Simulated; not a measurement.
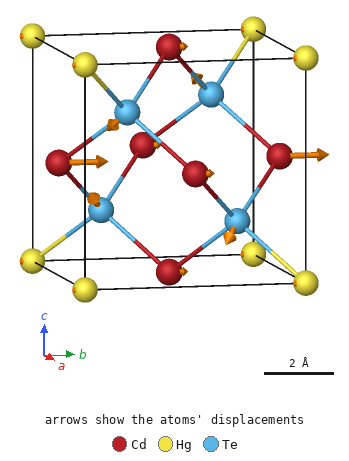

One vibrational mode of crystalline Cd3HgTe4 (a generated structure) at the zone centre. The orange arrows are the displacements of the atoms (eigenvector over the root of the mass), of arbitrary overall length and sign. Style: ball-and-stick. Shown: the cell of the calculation, slightly off an axis.

Method: DFT PBE, scalar-relativistic, plane waves, PAW.

Input
```yaml
crystal:
  lattice:
    - [6.6264655102, 0.0, 0.0]
    - [0.0, 6.6264655102, 0.0]
    - [0.0, 0.0, 6.6264655102]
  atoms:
    - { symbol: Cd, position: [0.0, 0.5, 0.5] }
    - { symbol: Cd, position: [0.5, 0.0, 0.5] }
    - { symbol: Cd, position: [0.5, 0.5, 0.0] }
    - { symbol: Hg, position: [0.0, 0.0, 0.0] }
    - { symbol: Te, position: [0.7490717943, 0.7490717943, 0.2509282057] }
    - { symbol: Te, position: [0.7490717943, 0.2509282057, 0.7490717943] }
    - { symbol: Te, position: [0.2509282057, 0.7490717943, 0.7490717943] }
    - { symbol: Te, position: [0.2509282057, 0.2509282057, 0.2509282057] }
basis:
  ecutwfc: 420
kpoints:
  mp_grid: { grid: [6, 6, 6] }
hamiltonian:
  xc: pbe
scf:
  occupations: { method: gaussian, width: 0.01 }
output:
  eigenvalues: true
phonons:
  method: dfpt
  eigenvectors: true
```

Launched with:
```bash
dft run input.yaml --threads 4 --pin off --max-ram 8192MiB --backend cpu --events-out ev --progress --plain --runs-dir out
```

Frequencies are those without the non-analytic (LO–TO) term.

Question: Describe the mode and give its frequency.

Answer: This is the T₂ mode (triply degenerate; one member of the set is drawn) at 134 cm⁻¹, optical level 7 of 8, counted from below, infrared- and Raman-active by symmetry. It stretches the shortest Cd–Te bonds (2.87 Å); the kinetic energy is shared as Te 58 %, Cd 42 %.

Time and hardware: the PBE phonon run behind this took 4.5 min on 4 threads of AMD EPYC 9R45 (Zen 5), with a peak memory of 5.7 GiB. The host was shared with other jobs. The program was a development build.
